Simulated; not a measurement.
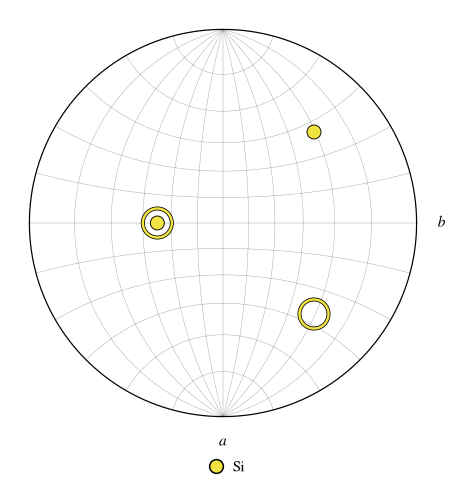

Crystal: Si, coordinates from a relaxation with DFT PBE, scalar-relativistic, plane waves, PAW; the starting structure was generated, so it need not be a known form of this composition. Directions from one silicon atom at (1/2, 0.156, 1/2) to its bonded neighbours, in stereographic projection down c (filled: above the plane of the page or in it, open: below). All values are computed from the atomic coordinates in the standard setting (tolerance 0.002 Å).

Neighbours are counted up to 2.58 Å for Si.

```cif
data_structure
_symmetry_space_group_name_H-M 'P 1'
_symmetry_Int_Tables_number 1
_cell_length_a 4.5862
_cell_length_b 4.5862
_cell_length_c 3.7424
_cell_angle_alpha 90.000
_cell_angle_beta 90.000
_cell_angle_gamma 90.000
_cell_volume 78.71
loop_
_atom_site_label
_atom_site_type_symbol
_atom_site_fract_x
_atom_site_fract_y
_atom_site_fract_z
_atom_site_occupancy
Si1 Si 0.50000 0.15636 0.50000 1
Si2 Si 0.50000 0.84364 0.00000 1
Si3 Si 0.84364 0.50000 0.25000 1
Si4 Si 0.15636 0.50000 0.75000 1
```

Question: How many neighbours are there, and at what angles?

Answer: 4: 2 Si at 2.36 Å, 2 Si at 2.42 Å. Angles between bonds: 95° (2×), 99° (1×), 105° (1×), 135° (2×).

Question: What is the site's symmetry in the crystal?

Answer: Point group 2 (C2), order 2: one twofold axis. In P4₃22 (No. 95) this is Wyckoff position 4b.

Cost: the PBE cell relaxation behind this (4 atoms in its input) took 58 s (wall time) on one thread of Arm Neoverse V2, with a peak memory of 0.46 GiB. Launch command: `dft run input.yaml --threads 1 --pin off --max-ram 2560MiB --backend cpu --events-out ev --progress --plain --runs-dir out`. The host was shared with other jobs. The program was a development build.
